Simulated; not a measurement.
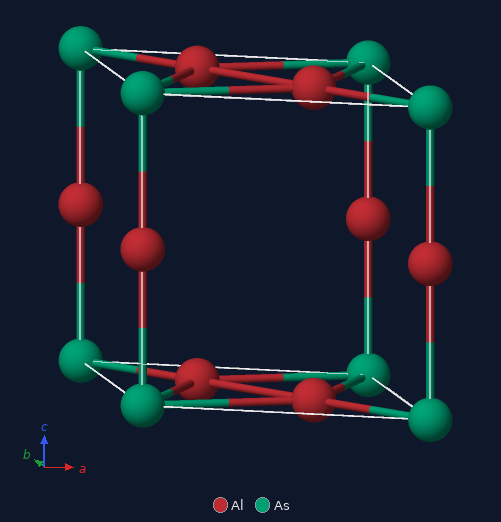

View slightly off an axis, drawn as a ball-and-stick model. The parallelepiped is the conventional unit cell. Cell: a = 4.79 Å, b = 4.79 Å, c = 5.00 Å, α = 90.00°, β = 90.00°, γ = 120.00°.

The structure was taken from a structure type filled with these elements by a generator (whether the compound takes this form wasn't checked). Earlier steps of the study may have refined or changed the cell and positions. It was run through an electronic-structure code as a DFT input.

Question: Give a description of the structure.

Answer: The formula is Al₃As. Symmetry: P6/mmm (No. 191), primitive hexagonal lattice. Cell content 3 Al, 1 As; Z = 1. Each As atom has eight Al at about 2.5 to 2.8 Å around it. Al takes two kinds of site: 1b with two As in a linear arrangement at about 2.5 Å; 2c with three Al and three As (about 2.8 Å to Al, 2.8 Å to As). The bonds build a three-dimensional framework.

All computed values are from DFT PBE, scalar-relativistic, plane waves, PAW. Settings: plane waves up to 420 eV, a 12×12×10 sampling of the Brillouin zone, Gaussian smearing of 0.1 eV, no spin polarisation.

Question: How large a gap does the method give, if there is one?

Answer: No gap: in this calculation bands cross the Fermi level.

Question: How are the electrons shared out in a Bader analysis?

Answer: Al +0.43 to +0.87 e; As -1.72 e.

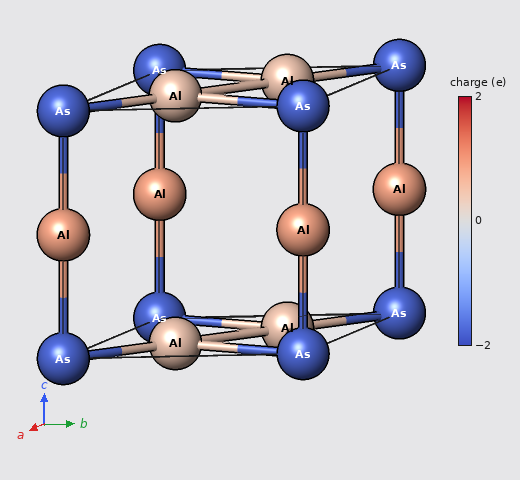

The atoms coloured by those charges. The run's cell of 4 atoms is drawn.

Question: Does this geometry sit at a stationary point of the energy?

Answer: Yes. All forces vanish to within 0.01 eV/Å. The pressure is 0.0 GPa, close to zero.

Time and hardware: the PBE single point behind this (4 atoms in its input) needed 57 s (wall time) on one thread of Arm Neoverse V2, with a peak memory of 0.52 GiB. Command: `dft run input.yaml --threads 1 --pin off --max-ram 2560MiB --backend cpu --events-out ev --progress --plain --runs-dir out`. The host was shared, so the time is rough. The program was a development build.
